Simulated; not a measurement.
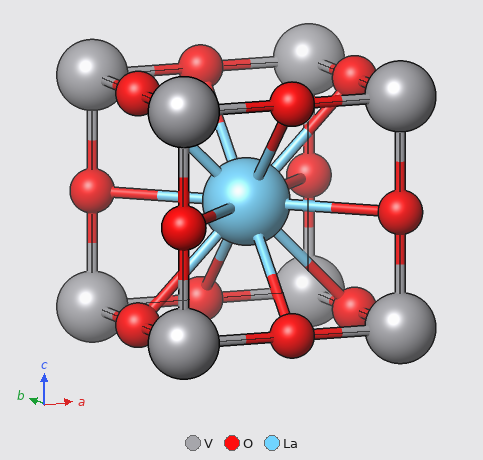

Ball-and-stick representation of a periodic structure, projected slightly off an axis. The edges of the conventional unit cell are marked. Cell: a = 4.00 Å, b = 4.00 Å, c = 4.00 Å, α = 90.00°, β = 90.00°, γ = 90.00°.

About the cell: it is a generated cell, made by putting these elements into a known structure type (the compound may or may not exist in this form), and it is unrelaxed. It was run through an electronic-structure code as a DFT input.

What can be read from this drawing?

The stoichiometry is LaVO$_{3}$. Space group: Pm-3m (No. 221). Lattice: primitive cubic. The prototype is cubic perovskite. The cell has 5 atoms, namely 1 La, 1 V, 3 O. V bonds to six O in an octahedral arrangement at about 2.0 Å. Each O has four La and two V in a distorted octahedral arrangement (about 2.8 Å to La, 2.0 Å to V). About every La there are twelve O in a cuboctahedral arrangement at about 2.8 Å. The bonds build a three-dimensional framework.

Level of theory and settings: unnamed code, DFT, PAW plane waves, r2SCAN, wavefunction cutoff 500 eV, k-points about 0.27 Å⁻¹ apart, Fermi-Dirac smearing of 0.097 eV, collinear spins.

Which atoms carry magnetic moments in this run, and how do they order?

The state reached is ferromagnetic. Sizes: V 1.5 μB; net moment 4.0 μB in the run's cell of 10 atoms.

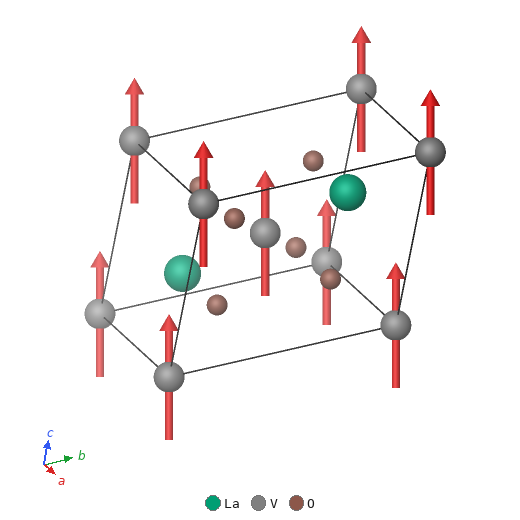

Site moments above 0.25 μB as arrows, small induced ones on non-metal atoms left out (red along the largest or up, blue against, purple across). The run's cell of 10 atoms is drawn, so axes and origin can differ from the first picture.

What is the band gap, if any?

No gap: in this calculation bands cross the Fermi level.

How charged are the atoms, by the Bader scheme?

La +2.15 e; V +1.93 e; O -1.36 e.

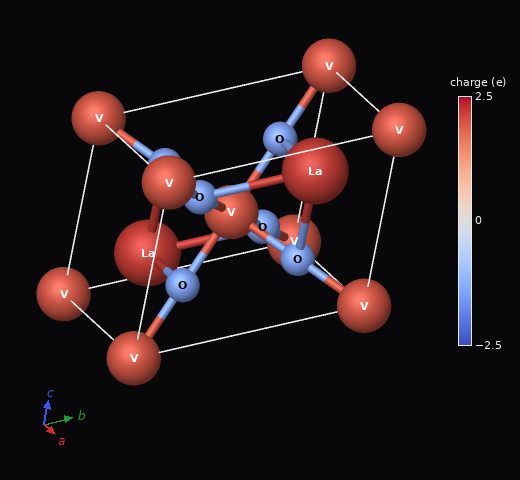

The atoms coloured by those charges. The run's cell of 10 atoms is drawn, so axes and origin can differ from the first picture.

Does the calculation find this structure at rest?

No. All forces vanish to within 0.01 eV/Å. The pressure is -13.3 GPa, so the cell would contract.

Cost: the run behind this (10 atoms in its input) needed 52 s of wall time on 2 threads of Intel Xeon Platinum 8488C (Sapphire Rapids). Command: `dft run input.yaml --threads 2 --pin off --max-ram 5120MiB --backend cpu --events-out ev --progress --plain --runs-dir out`. The host was shared with other jobs. The program was a development build.
